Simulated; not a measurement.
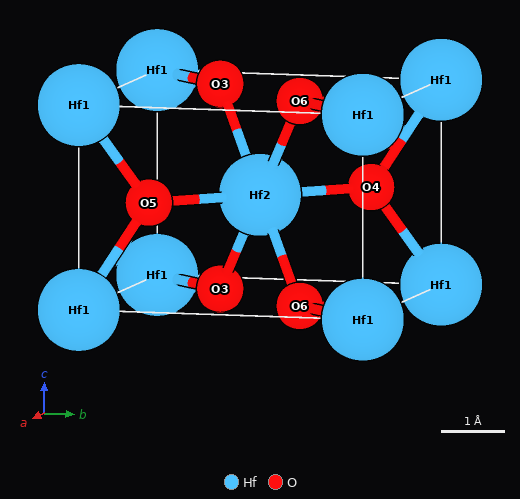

**Figure 1.** The structure (ball-and-stick view of the cell of the calculation, seen slightly off an axis; atoms are numbered from 1 in the order of the input). An atom can appear more than once, as a periodic image. Near neighbours in the periodic cell (some may lie outside the picture): Hf has 6 O at 2.04 to 2.09 Å; O has 3 Hf at 2.04 to 2.09 Å.

# Band-structure calculation, with input and output: HfO₂

System: HfO₂ (P4₂/mnm, 6 atoms in the cell).
Method: DFT, PBE, plane waves, PAW, no spin polarisation.

The structure was built on a prototype by a generator. The geometry comes from this level: r2SCAN (a point of a series of strains). It belongs to a series of runs on one base structure; here: epitaxial_xy strain -3.0%. Figures and captions count atoms from 1; the log counts them from 0 in places.

**Output**
```
scf.n_extra_bands = 5 over 38 filled bands (N_el = 76.0): the run solves 43 bands
Engine: dft, x86_64-unknown-linux-gnu
Pseudopotentials: kind: paw
Pseudopotential: Hf, paw, valence charge 26, recommended cutoff 420 eV (normal), Hf.paw
Pseudopotential: O, paw, valence charge 6, recommended cutoff 420 eV (normal), O.paw
Functional definition: PBE
  parameter kappa = 0.804
  parameter beta = 0.06672455060314922
  exchange = pbe_x(kappa = kappa, mu = beta*pi^2/3)
  correlation = pbe_c(beta = beta)
Crystal: 6 atoms, lattice volume = 72.426 Å³
Basis set: ecut = 420 eV, 1443 PW (Γ), exchange–correlation on 64×64×48 points (8 copies of the dense FFT grid, shifted against one another)
Bands: 43, of which v1, the nominal top of the filled ones, is band 38 counted from 1 (37 counted from 0)
Symmetry: 16 space group operations
Space group: P42/mnm (ITA 136), of the structure as read, at distance tolerance 4.2e-5 Å
k-points: 50 of 288
Non-local potential: Hf, projectors of the file, l = 0: 3, l = 1: 2, l = 2: 2, l = 3: 3
Non-local potential: O, projectors of the file, l = 0: 2, l = 1: 2, l = 2: 1
PAW form: soft (Blöchl's): semilocal exchange-correlation on the pseudo side does not see the compensation charge
PAW one-centre angular grid: Hf, 590 points (default); XC on 64 Gauss nodes
PAW one-centre angular grid: O, 110 points (default); XC on 64 Gauss nodes
Initial density: superposition of atomic densities (neutral atoms: chi_scale 0, normalization atom), corrected by the library's trained network
Initial wavefunctions: pseudopotential atomic-orbital guess
Functional: x = pbe(κ = 0.804, μ = 0.2195149727645171), c = pbe(β = 0.06672455060314922)
SCF iter   1: F=—  HF=-33722.926792 eV  |F-HF|=—  |Δ(HF+E_count)|=         —  Δρ=3.21e-3  dr2=6.27e-3  ethr=1.77e-3  ⟨swp⟩=5.9  Hψ=6882  notcnv=0
preconditioner: auto → Resta (q_TF=auto, 2.750 Å⁻¹)  ε∞=5.7  [insulator: Δε(μ)=4.144 eV  Ē_g=17.026 eV  σ=0.020 eV  W_gap=1.00  n_scr=30 (ndim 8)  ℏωp=37.0 eV  f_vac=0.076  D(μ)=0.00/eV (n_scr^D=0)  ε∞_Penn≈5.7]
SCF iter   2: F=—  HF=-33722.926703 eV  |F-HF|=—  |Δ(HF+E_count)|=   8.84e-5  Δρ=1.59e-3  dr2=1.21e-3  ethr=8.25e-6  ⟨swp⟩=2.0  Hψ=4252  notcnv=0  defer=49
SCF iter   3: F=—  HF=-33722.926850 eV  |F-HF|=—  |Δ(HF+E_count)|=   1.47e-4  Δρ=6.89e-4  dr2=3.31e-4  ethr=1.59e-6  ⟨swp⟩=2.0  Hψ=2654  notcnv=0  defer=50
SCF iter   4: F=—  HF=-33722.926909 eV  |F-HF|=—  |Δ(HF+E_count)|=   5.91e-5  Δρ=1.64e-4  dr2=1.52e-5  ethr=4.35e-7  ⟨swp⟩=2.0  Hψ=3872  notcnv=0  defer=49
SCF iter   5: F=—  HF=-33722.926844 eV  |F-HF|=—  |Δ(HF+E_count)|=   6.54e-5  Δρ=8.46e-5  dr2=3.35e-6  ethr=2.00e-8  ⟨swp⟩=2.1  Hψ=3879  notcnv=0  defer=49
SCF iter   6: F=—  HF=-33722.926845 eV  |F-HF|=—  |Δ(HF+E_count)|=   1.26e-6  Δρ=2.94e-5  dr2=5.15e-7  ethr=4.41e-9  ⟨swp⟩=2.2  Hψ=3558  notcnv=0  defer=49
SCF iter   7: F=-33722.926845 eV  HF=-33722.926845 eV  |F-HF|=1.11e-8  |Δ(HF+E_count)|=   3.61e-7  Δρ=5.28e-6  dr2=2.10e-8  ethr=1.32e-10  ⟨swp⟩=12.1  Hψ=15864  notcnv=0
SCF 1 converged in 7 iterations: F = -33722.926845 eV  dr2 = 2.10e-8
  greatest PAW one-centre occupation: 0.999 electrons in one spin orbital (limit 2), on the Hf atom at site 1 (counted from 0), in its partial waves of l = 0
NSCF: frozen V_eff on 6 k-points
SCF converged after 7 iterations
Free energy (F): -33722.926845 eV
Harris-Foulkes:  -33722.926845 eV  (|F-HF|=1.11e-8)
Internal energy: -33722.926845 eV  (E = F + TS)
E sigma→0 (E₀):  -33722.926845 eV
Fermi energy:    15.193736 eV
--- Per-component energies (eV) ---
  E_band       = -61.758456
  E_kinetic    = 1549.319013
  E_local      = -12705.606190  (includes V_loc(G=0)·N_el)
  E_nonlocal   = -2292.275549
  E_hartree    = 5797.640182
  E_xc         = -896.580664
  E_vxc        = -910.735645  (∫ρ·V_xc dr)
  E_paw        = -14489.383802  (= ΣΔE_a)
  E_vpaw       = 2702.256268  (= ΣTr[D̂ρ^β])
  E_aug_tail   = 0.010085  (compensation charges beyond the density's cutoff)
  E_ewald      = -10686.049920
  E_smearing   = -0.000000  (= −TS)
  E_closure    = -0.000000  (closes the sum)
  Σ components = -33722.926845   (vs F -33722.926845, Δ=0.00e0)
--- Forces (eV/Å), atoms counted from 1 ---
  atom   1  Hf     0.00000000    -0.00000000     0.00000000
  atom   2  Hf     0.00000000     0.00000000     0.00000000
  atom   3  O     -0.00648036    -0.00648036     0.00000000
  atom   4  O      0.00648036    -0.00648036     0.00000000
  atom   5  O     -0.00648036     0.00648036     0.00000000
  atom   6  O      0.00648036     0.00648036     0.00000000
  max |Σ_I F_I| component: 8.67e-19 eV/Å
--- Stress (GPa, compression-positive) ---
       17.104353       0.000000       0.000000
        0.000000      17.104353       0.000000
        0.000000       0.000000       5.630624
  P = ⅓ Tr σ = 13.2798 GPa (132.798 kbar)
--- Band table (eV; the first three rows and the last of 50) ---
  k-point 0: bands = ["-47.0503", "-47.0373", "-16.1027", "-16.1027", "-15.7684", "-15.7684", "-15.6710", "-15.5884", "-4.6254", "-3.8107", "-2.5517", "-2.5517", "3.0836", "3.0836", "3.0873", "3.1250", "3.1299", "3.1299", "3.1385", "3.1385", "3.1597", "3.1690", "3.1959", "3.1985", "3.2950", "3.2950", "7.6012", "8.0401", "8.6808", "9.4262", "9.4262", "11.4008", "11.4692", "11.4692", "12.4681", "12.9129", "12.9129", "13.1413", "17.2451", "17.3689", "18.5736", "18.7756", "18.7756"]
  k-point 1: bands = ["-47.0475", "-47.0355", "-16.0777", "-16.0777", "-15.7696", "-15.7696", "-15.7535", "-15.6799", "-4.4419", "-3.6801", "-2.6545", "-2.6545", "3.0872", "3.0872", "3.0925", "3.1245", "3.1301", "3.1301", "3.1408", "3.1408", "3.1572", "3.1651", "3.1869", "3.1967", "3.2776", "3.2776", "7.8376", "8.2146", "8.8375", "9.4838", "9.4838", "10.9910", "11.5982", "11.5982", "11.9447", "12.7303", "12.7303", "13.0043", "17.6408", "17.7269", "18.4784", "18.8055", "18.8055"]
  k-point 2: bands = ["-47.0405", "-47.0312", "-16.0120", "-16.0120", "-15.9449", "-15.8929", "-15.7773", "-15.7773", "-3.9869", "-3.3856", "-2.8971", "-2.8971", "3.0975", "3.0975", "3.1100", "3.1225", "3.1305", "3.1305", "3.1455", "3.1455", "3.1512", "3.1558", "3.1674", "3.1971", "3.2397", "3.2397", "8.4647", "8.6360", "9.2936", "9.6449", "9.6449", "10.1457", "10.9550", "11.8355", "11.8355", "12.3247", "12.3247", "12.5570", "18.1212", "18.3780", "18.5301", "19.0176", "19.0176"]
  k-point 49: bands = ["-47.0278", "-47.0278", "-16.1859", "-16.1859", "-15.8768", "-15.8768", "-15.8410", "-15.8410", "-3.2989", "-3.2989", "-3.0635", "-3.0635", "3.1246", "3.1246", "3.1268", "3.1268", "3.1302", "3.1302", "3.1367", "3.1367", "3.1462", "3.1462", "3.1900", "3.1900", "3.1950", "3.1950", "9.0025", "9.0025", "9.0169", "9.0169", "9.9907", "9.9907", "11.5562", "11.5562", "12.0760", "12.0760", "12.7233", "12.7233", "18.4787", "18.4787", "19.2117", "19.2117", "19.4345"]
```

**File bands.tsv**
```
# k_distance	band_0	band_1	band_2	band_3	band_4	band_5	band_6	band_7	band_8	band_9	band_10	band_11	band_12	band_13	band_14	band_15	band_16	band_17	band_18	band_19	band_20	band_21	band_22	band_23	band_24	band_25	band_26	band_27	band_28	band_29	band_30	band_31	band_32	band_33	band_34	band_35	band_36	band_37	band_38	band_39	band_40	band_41	band_42
# fermi_ev = 15.193736
# lock_threshold_ev = 1e-6
# [0, 0, 0] at k_distance = 0.000000
# [0, 0.5, 0] at k_distance = 0.669402
# [0.5, 0.5, 0] at k_distance = 1.338804
# [0, 0, 0.5] at k_distance = 2.683781
# [0, 0.5, 0.5] at k_distance = 3.353183
# [0.5, 0.5, 0.5] at k_distance = 4.022585
# levels_relative_to = fermi_ev
# free_energy_ev = -33722.926845
# largest_residual_norms_ev = 2.398e-3 3.046e-3 2.547e-4 4.205e-4 5.455e-4 1.237e-3 3.044e-4 1.518e-3 3.790e-4 4.936e-4 9.511e-4 1.335e-3 1.050e-3 1.168e-3 8.460e-4 1.548e-3 9.562e-4 8.579e-4 1.164e-3 1.404e-3 8.945e-4 2.267e-3 1.444e-3 1.774e-3 1.415e-3 1.884e-3 8.297e-4 9.317e-4 9.396e-4 1.016e-3 1.359e-3 1.620e-3 1.822e-3 1.940e-3 1.124e-3 1.340e-3 3.081e-4 1.068e-3 9.268e-4 1.234e-3 1.202e-3 1.205e-3 2.223e-3
0.000000	-62.244060	-62.231026	-31.296447	-31.296447	-30.962100	-30.962100	-30.864734	-30.782168	-19.819112	-19.004388	-17.745465	-17.745465	-12.110142	-12.110142	-12.106460	-12.068724	-12.063881	-12.063881	-12.055188	-12.055188	-12.034010	-12.024704	-11.997861	-11.995204	-11.898734	-11.898734	-7.592535	-7.153610	-6.512948	-5.767563	-5.767563	-3.792950	-3.724531	-3.724531	-2.725595	-2.280811	-2.280811	-2.052437	2.051336	2.175192	3.379834	3.581876	3.581876
0.669402	-62.237504	-62.237504	-31.171569	-31.171569	-31.103177	-31.103177	-30.823318	-30.823318	-18.966785	-18.966785	-18.275595	-18.275595	-12.082637	-12.082637	-12.080396	-12.080396	-12.069104	-12.069104	-12.041369	-12.041369	-12.029092	-12.029092	-12.009055	-12.009055	-12.003763	-12.003763	-6.166431	-6.166431	-5.642525	-5.642525	-4.888812	-4.888812	-4.659038	-4.659038	-3.604477	-3.604477	-2.686654	-2.686654	2.770519	2.770519	4.282299	4.282299	4.583523
1.338804	-62.237460	-62.237460	-31.324439	-31.324439	-30.946715	-30.946715	-30.822963	-30.822963	-19.325563	-19.325563	-17.824878	-17.824878	-12.115314	-12.115314	-12.087294	-12.087294	-12.057148	-12.057148	-12.046865	-12.046865	-12.028798	-12.028798	-11.996732	-11.996732	-11.930173	-11.930173	-7.377675	-7.377675	-5.874756	-5.874756	-4.410746	-4.410746	-3.732203	-3.732203	-3.198378	-3.198378	-2.543947	-2.543947	2.441082	2.441082	3.663125	3.663125	4.702748
2.683781	-62.221629	-62.221629	-31.381940	-31.381940	-31.063216	-31.063216	-31.030095	-31.030095	-18.422046	-18.422046	-18.356553	-18.356553	-12.069411	-12.069411	-12.067898	-12.067898	-12.059719	-12.059719	-12.057977	-12.057977	-12.050721	-12.050721	-12.009385	-12.009385	-11.997403	-11.997403	-6.093562	-6.093562	-5.401389	-5.401389	-5.233159	-5.233159	-4.306758	-4.306758	-3.667654	-3.667654	-2.932154	-2.932154	3.637311	3.637311	3.853968	3.853968	4.440031
3.353183	-62.221588	-62.221588	-31.444271	-31.444271	-31.033635	-31.033635	-30.993536	-30.993536	-18.968967	-18.968967	-17.768244	-17.768244	-12.083988	-12.083988	-12.071642	-12.071642	-12.062015	-12.062015	-12.059165	-12.059165	-12.042501	-12.042501	-12.027949	-12.027949	-11.940895	-11.940895	-6.841769	-6.841769	-5.475041	-5.475041	-4.389701	-4.389701	-3.842727	-3.842727	-3.763267	-3.763267	-2.888141	-2.888141	2.318857	2.318857	4.029319	4.029319	5.239397
4.022585	-62.221549	-62.221549	-31.379642	-31.379642	-31.070556	-31.070556	-31.034702	-31.034702	-18.492597	-18.492597	-18.257257	-18.257257	-12.069137	-12.069137	-12.066975	-12.066975	-12.063540	-12.063540	-12.057069	-12.057069	-12.047504	-12.047504	-12.003753	-12.003753	-11.998768	-11.998768	-6.191247	-6.191247	-6.176836	-6.176836	-5.203060	-5.203060	-3.637575	-3.637575	-3.117756	-3.117756	-2.470412	-2.470412	3.284935	3.284935	4.017920	4.017920	4.240813
```

**File rho_z.tsv**
```
# z_ang	rho[e/angstrom^3]
# format = dft-planar-average/11
# lattice	4.693133719	0.000000000	0.000000000
# lattice	0.000000000	4.693133719	0.000000000
# lattice	0.000000000	0.000000000	3.288289073
# sites	6
# site	72	0.000000000	0.000000000	0.000000000
# site	72	2.346566859	2.346566859	1.644144536
# site	8	1.439599409	1.439599409	0.000000000
# site	8	0.906967450	3.786166269	1.644144536
# site	8	3.786166269	0.906967450	1.644144536
# site	8	3.253534309	3.253534309	0.000000000
0.000000	1.860317e0
0.137012	1.730479e0
0.274024	1.395126e0
0.411036	9.866257e-1
0.548048	6.413901e-1
0.685060	4.309263e-1
0.822072	3.627136e-1
0.959084	4.309263e-1
1.096096	6.413901e-1
1.233108	9.866257e-1
1.370120	1.395126e0
1.507132	1.730479e0
1.644145	1.860317e0
1.781157	1.730479e0
1.918169	1.395126e0
2.055181	9.866257e-1
2.192193	6.413901e-1
2.329205	4.309263e-1
2.466217	3.627136e-1
2.603229	4.309263e-1
2.740241	6.413901e-1
2.877253	9.866257e-1
3.014265	1.395126e0
3.151277	1.730479e0
```

**File v_z.tsv**
```
# z_ang	v_es[eV]	v_tot[eV]
# format = dft-planar-average/11
# xc	pbe
# density_cutoff_ev	1680
# datasets	Hf=:simpson_from_first_knot:soft	O=:simpson_from_first_knot:soft
# lattice	4.693133719	0.000000000	0.000000000
# lattice	0.000000000	4.693133719	0.000000000
# lattice	0.000000000	0.000000000	3.288289073
# sites	6
# site	72	0.000000000	0.000000000	0.000000000
# site	72	2.346566859	2.346566859	1.644144536
# site	8	1.439599409	1.439599409	0.000000000
# site	8	0.906967450	3.786166269	1.644144536
# site	8	3.786166269	0.906967450	1.644144536
# site	8	3.253534309	3.253534309	0.000000000
0.000000	5.698576e0	-6.869698e0
0.137012	6.068483e0	-6.310958e0
0.274024	7.124221e0	-4.775886e0
0.411036	8.639383e0	-2.619969e0
0.548048	1.045020e1	-1.340918e-1
0.685060	1.196297e1	1.899595e0
0.822072	1.243504e1	2.567780e0
0.959084	1.196297e1	1.899595e0
1.096096	1.045020e1	-1.340918e-1
1.233108	8.639383e0	-2.619969e0
1.370120	7.124221e0	-4.775886e0
1.507132	6.068483e0	-6.310958e0
1.644145	5.698576e0	-6.869698e0
1.781157	6.068483e0	-6.310958e0
1.918169	7.124221e0	-4.775886e0
2.055181	8.639383e0	-2.619969e0
2.192193	1.045020e1	-1.340918e-1
2.329205	1.196297e1	1.899595e0
2.466217	1.243504e1	2.567780e0
2.603229	1.196297e1	1.899595e0
2.740241	1.045020e1	-1.340918e-1
2.877253	8.639383e0	-2.619969e0
3.014265	7.124221e0	-4.775886e0
3.151277	6.068483e0	-6.310958e0
```

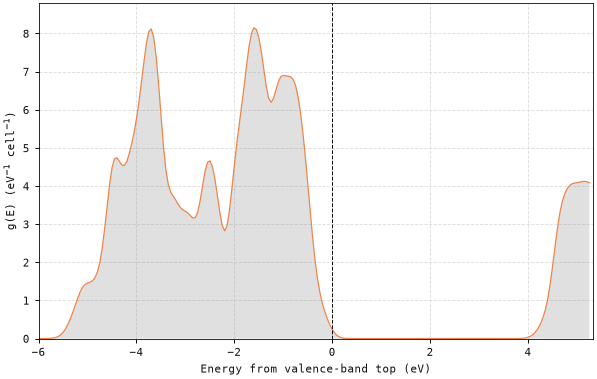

**Figure 2.** Density of states (the curve is built from the levels of the k mesh with Gaussians 0.3 eV wide, which also blur the band edges), with energies from the valence-band top. There is a gap of 4.10 eV on the k-point mesh. Small ripples come from the finite k-point mesh.

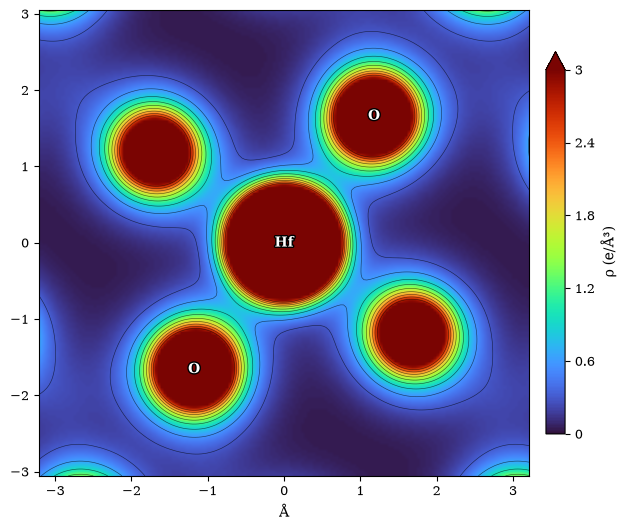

**Figure 3.** Valence electron density on the (111) plane of the conventional cell. The section cuts through Hf and O sites. Hf–O (2.04 Å): ρ is about 0.87 e/Å³ halfway. Away from the nuclei the density in this plane falls to 0.04 e/Å³ at its lowest. The fields are those of the smooth PAW valence density.

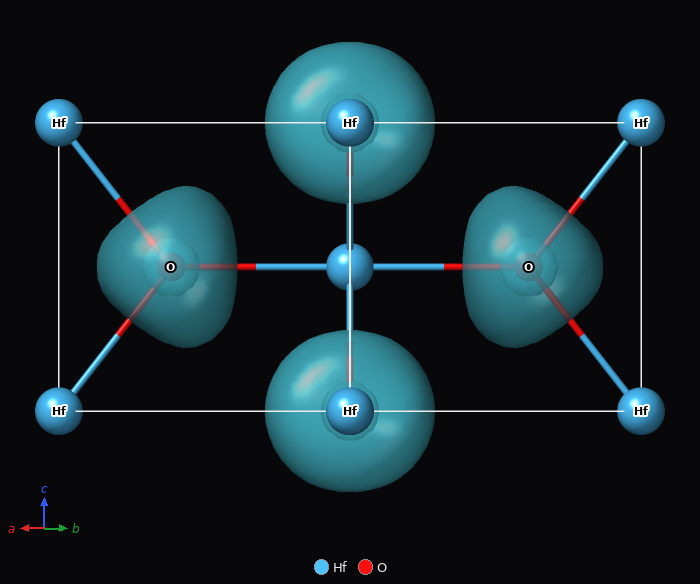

**Figure 4.** Isosurface of the electron localisation function at 0.65 (cyan), seen along [110]. Core shells and regions of very low density are left out. Sticks mark near contacts. The outline is the cell set on symmetry axes. Values along some short contacts: Hf–O (2.04 Å): the ELF peaks at about 0.85 in the valence shell of O, 0.6 Å from its nucleus, and drops to about 0.20 between the two atoms. Hf–O (2.09 Å): the ELF peaks at about 0.80 in the valence shell of O, 0.6 Å from its nucleus, and drops to about 0.20 between the two atoms.

This output came from the following input.

**The input**
```yaml
crystal:
  lattice:
    - [4.6931337186, 0.0, 0.0]
    - [0.0, 4.6931337186, 0.0]
    - [0.0, 0.0, 3.2882890728]
  atoms:
    - { symbol: Hf, position: [0.0, 0.0, 0.0] }
    - { symbol: Hf, position: [0.5, 0.5, 0.5] }
    - { symbol: O, position: [0.3067458751, 0.3067458751, 0.0] }
    - { symbol: O, position: [0.1932541249, 0.8067458751, 0.5] }
    - { symbol: O, position: [0.8067458751, 0.1932541249, 0.5] }
    - { symbol: O, position: [0.6932541249, 0.6932541249, 0.0] }
kpoints:
  mp_grid: { grid: [6, 6, 8] }
  band_path:
    path:
      - [0.0, 0.0, 0.0]
      - [0.0, 0.5, 0.0]
      - [0.5, 0.5, 0.0]
      - [0.0, 0.0, 0.5]
      - [0.0, 0.5, 0.5]
      - [0.5, 0.5, 0.5]
    npoints: 1
hamiltonian:
  xc: pbe
scf:
  occupations: { method: fermi_dirac, width: 0.02 }
  n_extra_bands: 5
output:
  forces: true
  stress: true
  eigenvalues: true
  write_density: true
  write_potential: true
  elf: true
  volumetric_format: npy
```

Command:
```bash
dft run input.yaml --threads 2 --pin off --max-ram 20275MiB --backend cpu --events-out ev --progress --plain --runs-dir out
```

**Key numbers**

| quantity | value |
| --- | --- |
| outcome | converged |
| space group (tolerance 0.01 Å) | P4₂/mnm (136) |
| electrons treated | 76 |
| free energy | −33722.9268 eV |
| Fermi energy | 15.194 eV |
| gap on the k-point mesh | 4.10 eV |
| pressure | 13.28 GPa |
| largest force (length of the vector) | 0.009 eV/Å |
| hardware | 2 threads of AMD EPYC (Zen 3), 144 GiB of memory available, shared host |
| wall time | 3.4 s (CPU time 6.7 s) |
| peak memory | 0.62 GiB |

**Remarks**

Spin–orbit coupling is left out, which matters for Hf.
